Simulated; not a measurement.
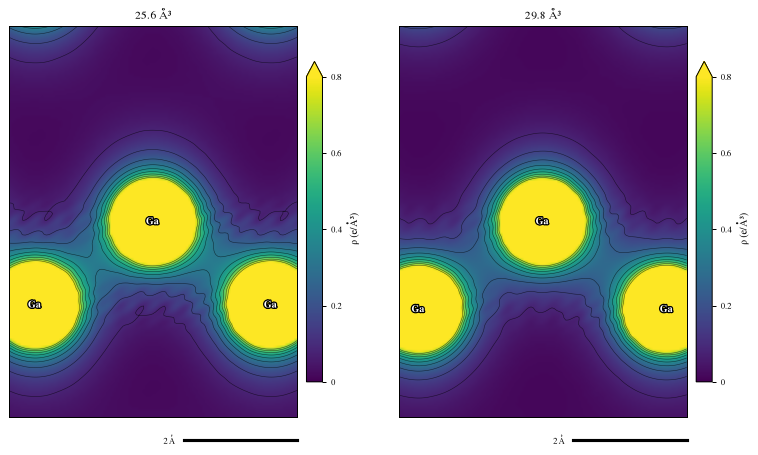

Ga. The valence charge density (pseudo) of cells scaled evenly to different volumes (given per atom above each panel), on the (011̄) plane of each (indices in the axes of the cell below), at one length scale and on one colour scale.

A generated structure, not necessarily the stable one.

Computed with DFT, RPBE, plane waves (420 eV) with PAW, scalar-relativistic.

Core electrons are frozen (PAW), and the valence fields are smoothed inside the atomic spheres.

The largest cell:

```cif
data_structure
_symmetry_space_group_name_H-M 'P 1'
_symmetry_Int_Tables_number 1
_cell_length_a 4.3852
_cell_length_b 4.3852
_cell_length_c 4.3852
_cell_angle_alpha 60.000
_cell_angle_beta 60.000
_cell_angle_gamma 60.000
_cell_volume 59.63
loop_
_atom_site_label
_atom_site_type_symbol
_atom_site_fract_x
_atom_site_fract_y
_atom_site_fract_z
_atom_site_occupancy
Ga1 Ga 0.12500 0.12500 0.12500 1
Ga2 Ga 0.87500 0.87500 0.87500 1
```

| volume (Å³/atom) | Ga–Ga contact in the plane (Å) | ρ at its midpoint (e/Å³) | pressure (GPa) | 
| --- | --- | --- | --- |
| 25.56 | 2.551 | 0.331 | 1.4 | 
| 26.62 | 2.586 | ? | ? | 
| 29.81 | 2.685 | 0.272 | −2.6 | 

### Estimate the missing row, and compare with the calculation.

Over the known rows ln ρ falls by 1.47 per Å of Ga–Ga distance (the line through the two), which gives 0.314 e/Å³ at 2.586 Å; the calculation gives 0.314 e/Å³. For the pressure, a straight line in volume between the neighbouring rows gives 0.4 GPa; the calculation gives 0.0, lower because pressure rises ever faster on compression.

Run times: 3 timed runs behind this (RPBE equation of state; inputs of 2 atoms) needed 0.82 to 0.86 s of wall time each, on 2 threads of AMD EPYC 9R45 (Zen 5). The hosts were shared, and the program was a development build.
